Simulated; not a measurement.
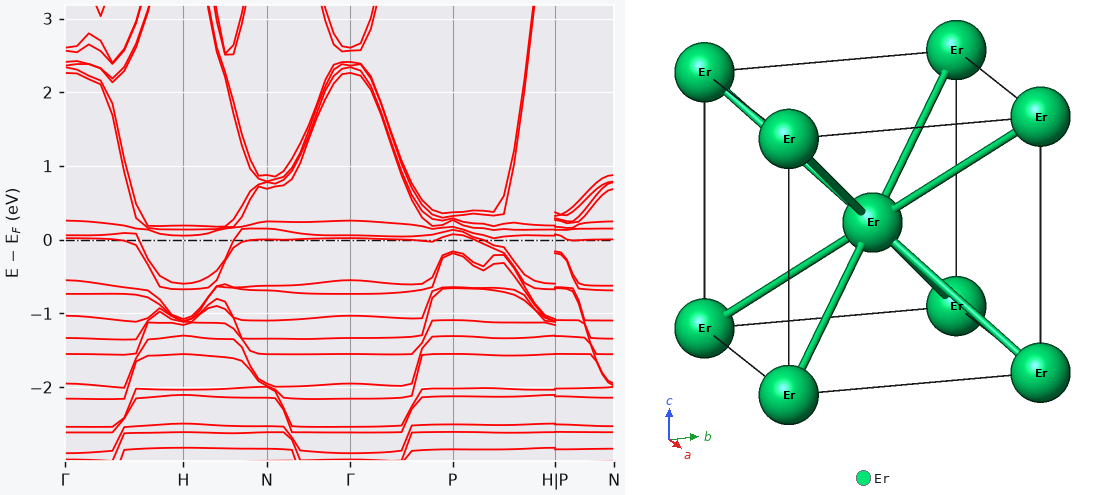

Band structure, beside the structure. Energies are counted from the Fermi level.

Structure: Er, space group Im-3m, 1 atom in the cell, bcc type.

Level of theory: DFT PBE, spin-orbit coupling, plane waves, PAW, 14×14×14 k mesh, Gaussian smearing of 0.05 eV.

Q: Metal, semiconductor or insulator?

A: A metal: bands cross the Fermi level along this path.

Q: By band count a gap could open at this filling. What closes it?

A: The last band that the electron count would fill rises to 0.07 eV above the Fermi level at P, leaving holes there, and the next band dips to 0.60 eV below it at H, holding electrons: an overlap of 0.67 eV.

The run is magnetic, with a net spin moment of 2.0 μB a cell, so time reversal doesn't pair the spinor levels. The run may have settled in a state above the lowest, so this need not be the ground state.

Time and hardware: the PBE single point with spin-orbit coupling behind this needed 47 s on 4 threads (processor not recorded). The program was a development build.
